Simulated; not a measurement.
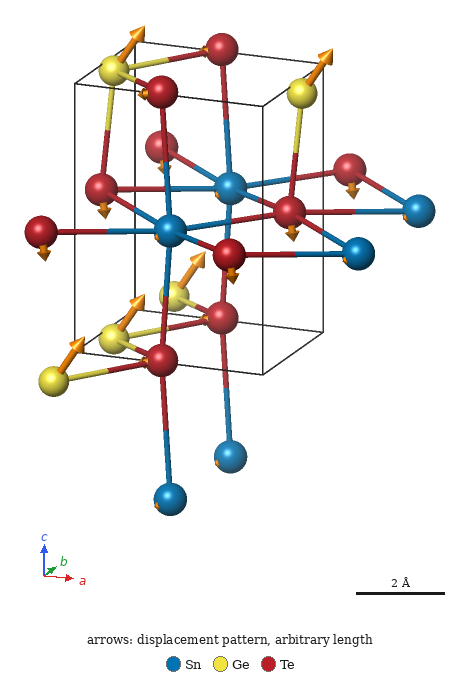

One vibrational mode of a crystal of SnGeTe2 (a generated structure) at the zone centre. Displacements are drawn as orange arrows; their common scale and sign are arbitrary. The picture is a ball-and-stick view of the cell of the calculation, seen slightly off an axis.

These are results of DFT PBE, scalar-relativistic, plane waves, PAW, not measurements. Set-up: plane-wave cutoff 420 eV; k-point mesh 8 × 8 × 6; occupations gaussian; smearing width 0.01 eV; no spin polarisation.

Frequencies are those without the non-analytic (LO–TO) term.

**Describe the mode and give its frequency.**

This is the A′ mode at 110 cm⁻¹, optical level 8 of 9, counted from below, infrared- and Raman-active by symmetry. It stretches the shortest Ge–Te bonds (2.84 Å); the kinetic energy is shared as Ge 72 %, Te 26 %, Sn 2 %.

Run time: the PBE phonon run behind this took 23 min of wall time on one thread of Intel Xeon 6975P-C (Granite Rapids), with a peak memory of 1.9 GiB. The host was shared, so the time is rough. The program was a development build.
